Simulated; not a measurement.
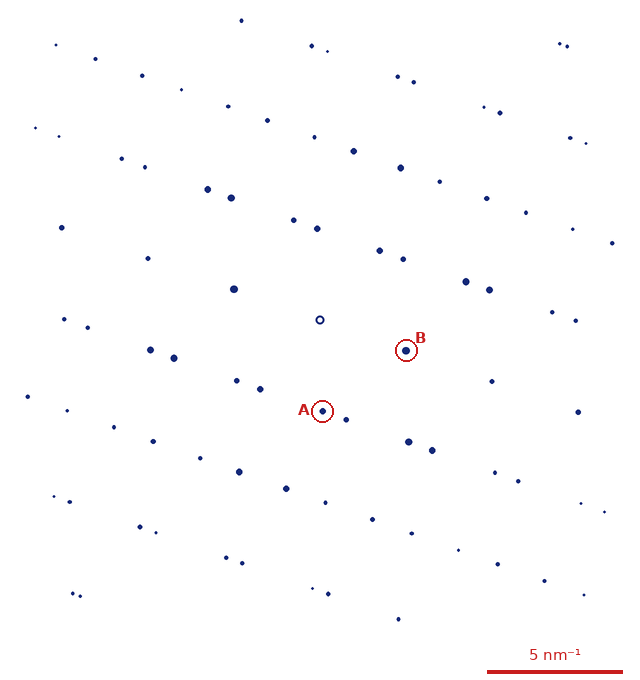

Computed electron diffraction pattern, 80 kV, single scattering only, B = 0.8 Å². Two individuals of a reflection twin are superposed (a geometric construction: whether this twin forms is not tested). Crystal: CdF₂, space group P4_2/mnm (No. 136), a = 5.20 Å, c = 3.55 Å, zone axis [100]. Structure: the geometry relaxed with DFT, PAW plane waves, pbe; the starting structure was generated, so it need not be a known form of this composition.

In the first individual spot A is 0 -1 -1 and spot B is 0 1 -1.

> Find the twin plane.

(01-1). The spot positions of the combined pattern are mirror-symmetric about the row through 0 1 -1 (d = 2.933 Å), which both individuals share, while a single individual has only symmetry 2mm without that mirror line. Friedel's law adds a mirror line at right angles, along which no low-index reflection lies.

> Which other reflections coincide?

Within the frame only the reflections of the common row coincide.

A run of the calculation behind this (6 atoms in its input) took 37 s on 2 threads of Intel Xeon 6975P-C (Granite Rapids), with a peak memory of 0.49 GiB. The host was shared, and the program was a development build.
